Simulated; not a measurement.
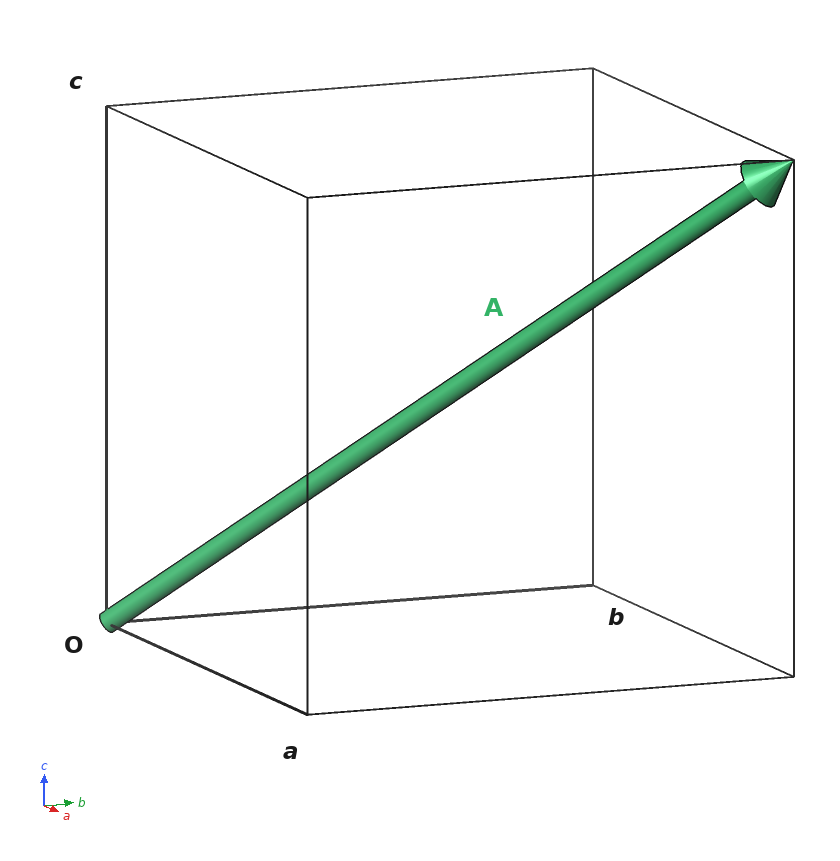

The arrow starts at a corner of the unit cell and ends on its surface; where a tip isn't a corner, dashed lines run from it parallel to the axes. Crystal: LaN, the input geometry of an electronic-structure calculation (not necessarily at equilibrium); the starting structure was generated, so it need not be a known form of this composition. The drawing is computed from the coordinates (standard cell, symmetry found to 0.002 Å).

a = 3.166 Å, b = 3.166 Å, c = 3.166 Å, α = 90.00°, β = 90.00°, γ = 90.00°.

Give [uvw] of the arrow.

Arrow A runs from (0, 0, 0) to (1, 1, 1), so [1 1 1].

How long is the vector ua + vb + wc?

5.484 Å.

In Pm-3m (No. 221), how many directions are equivalent to A (Laue class m-3m, both senses counted)?

8.

Time and hardware: the r2SCAN single point behind this (2 atoms in its input) took 1.4 s of wall time on 4 threads of Arm Neoverse N1. The host was shared, so the time is rough. The program was a development build.
